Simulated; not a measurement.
KBiTe2

The calculation's input:

```
crystal:
  lattice:
    - [2.4092660783, 1.3909904189, 8.7093960968]
    - [-2.4092660783, 1.3909904189, 8.7093960968]
    - [0.0, -2.7819808378, 8.7093960968]
  atoms:
    - { symbol: K, position: [1.0, 0.0, 0.0] }
    - { symbol: Bi, position: [0.5, 0.5, 0.5] }
    - { symbol: Te, position: [0.2322544784, 0.2322544784, 0.2322544784] }
    - { symbol: Te, position: [0.7677455216, 0.7677455216, 0.7677455216] }
kpoints:
  mp_grid: { grid: [6, 6, 6] }
  band_path:
    path:
      - [0.0, 0.0, 0.0]
      - [0.5, 0.5, 0.5]
      - [0.8163281651, 0.1836718349, 0.5]
      - [0.5, -0.1836718349, 0.1836718349]
      - [0.5, 0.0, 0.0]
      - [0.3418359175, -0.3418359175, 0.0]
      - [0.6581640825, 0.0, 0.3418359175]
      - [0.5, 0.0, 0.5]
      - [-0.109375, -0.005208, 0.09375]
    npoints: 1
hamiltonian:
  xc: pbe
scf:
  occupations: { method: fermi_dirac, width: 0.02 }
  n_extra_bands: 5
output:
  forces: true
  stress: true
  eigenvalues: true
  write_density: true
  write_potential: true
  elf: true
  volumetric_format: npy
```

Launched as:

```sh
dft run input.yaml --threads 4 --pin off --max-ram 3686MiB --backend cpu --events-out ev --progress --plain --runs-dir out
```

Below, planes, directions and counts refer to the conventional cell (a = 4.82 Å, b = 4.82 Å, c = 26.13 Å, α = 90.00°, β = 90.00°, γ = 120.00°).

Space group R-3m; started from the I-III-VI2 or I-V-VI2 ordering on rocksalt lattice prototype, which need not be the ambient phase; changed on purpose from its base cell (hydrostatic strain +5.5%); computed pressure about −2 GPa in this cell.

Method: DFT, PBE, plane waves, PAW.

In a PAW calculation such maps are meaningful between the atoms, not at the nuclei.

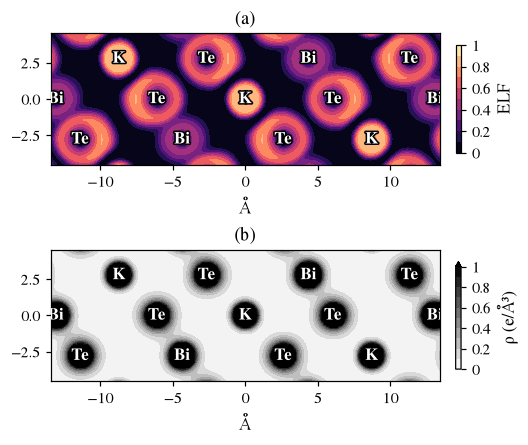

Figure 1. (a) electron localisation function; (b) valence electron density on the (110) plane of the conventional cell.

### What do the fields say about this system?

The plane passes through K, Bi and Te nuclei. Bi–Te (3.27 Å): the density is about 0.21 e/Å³ at the midpoint; the ELF peaks at about 0.70 in the valence shell of Te, 1.3 Å from its nucleus, and drops to about 0.35 between the two atoms. K–Te (3.84 Å): the density is about 0.06 e/Å³ at the midpoint, with its minimum of 0.04 e/Å³ about 1.6 Å from K; the ELF peaks at about 0.75 in the valence shell of Te, 1.4 Å from its nucleus, and drops to about 0 between the two atoms: no localised pair shows between them. Between the atoms the lowest density in this plane is 0.005 e/Å³. The features right at K and Bi lie inside the PAW spheres, where the map follows smoothed inner orbitals and isn't to be read closely.

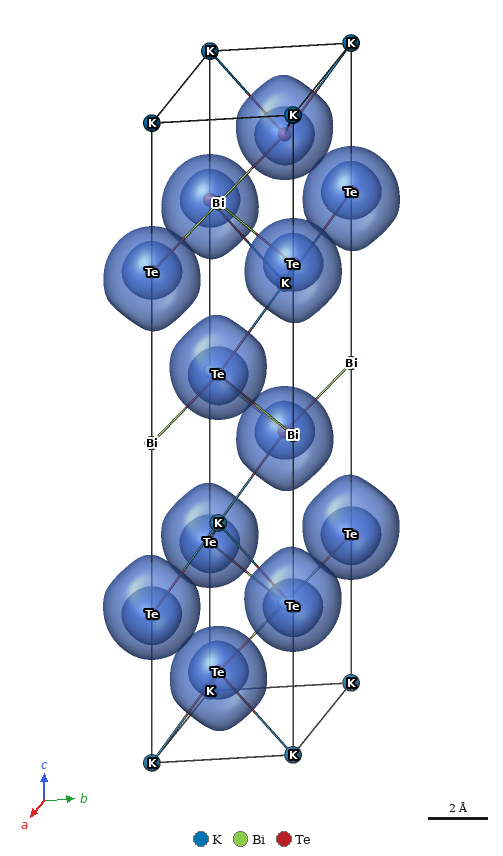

Figure 2. Isosurface of the ELF at 0.55 (blue), seen at an oblique angle. Only the valence region is drawn (cores and ρ < 0.01 e/Å³ removed). Sticks mark near contacts.

### Describe the localisation domains.

The surface consists of six regions wrapped around Te (the valence shell of each), counted in one cell of 12 atoms. Any copies at cell faces, edges or corners count once.

### Metal or insulator at this level of theory?

It is gapped, with a Kohn–Sham gap of 0.82 eV at the computed k-points (the band edges may lie off the mesh, which would make the gap smaller).

Run time: the PBE single point behind this (4 atoms in its input) needed 2.3 s of wall time on 4 threads (processor not recorded). The program was a development build.
